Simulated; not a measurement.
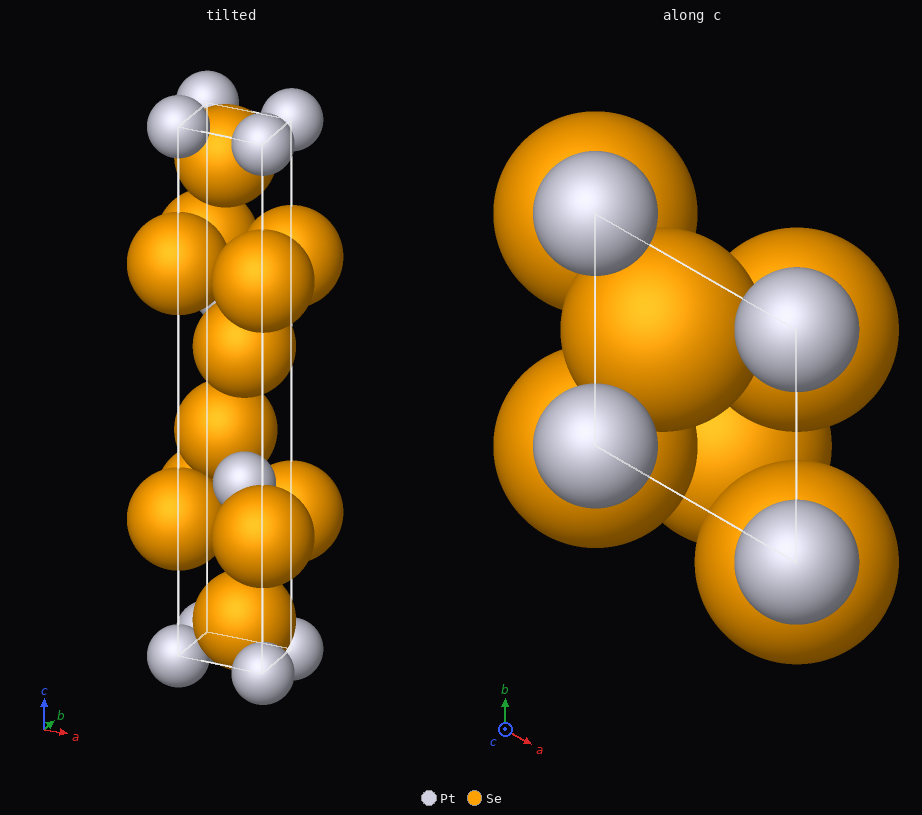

Space-filling drawing of the structure, looking slightly off an axis and along the c axis. Lines trace the edges of the conventional unit cell.

PtSe₂, cadmium chloride (CdCl₂) type, space group R-3m (No. 166), a = 3.755 Å, b = 3.755 Å, c = 17.282 Å, α = 90.00°, β = 90.00°, γ = 120.00°. The model was built from a structure type filled with these elements by a generator (whether the compound takes this form wasn't checked). The cell was then strained or its atoms displaced on purpose. It went into a calculation with the program.

This one geometry was computed with an electronic-structure code (DFT, plane waves, PAW) at three levels of theory: HSE06, PBE and r2SCAN.

Q: Which level gives the highest pressure at this volume, and what does that say about its equilibrium volume?

A: Highest: PBE (1.2 GPa), which points to the largest equilibrium volume. Lowest, with the smallest volume: HSE06 (-2.6 GPa). Levels within 0.5 GPa of each other can't be told apart.

Q: How does the band gap change with the level of theory?

A: PBE: a gap of 0.35 eV, indirect; r2SCAN: a gap of 0.52 eV, indirect; HSE06: a gap of 0.78 eV, indirect.

Q: Collect the results in a table.

A:
| level | cutoff (eV) | k-mesh of the run's cell | gap (eV) | pressure (GPa) |
| --- | --- | --- | --- | --- |
| HSE06 | 420 | 6×6×6 | 0.78 | -2.6 |
| PBE | 420 | 8×8×8 | 0.35 | 1.2 |
| r2SCAN | 500 | 8×8×8 | 0.52 | -1.1 |

Gaps are taken on the k-mesh, the band path or extra points of each run.

Wall time of the runs with 3 atoms in the input: PBE single point, 2.4 s; r2SCAN single point, 5.5 s; HSE06 single point, 2.6 min. They ran on 4 threads (processor not recorded). Each time covers all that its run computed. The program was a development build.
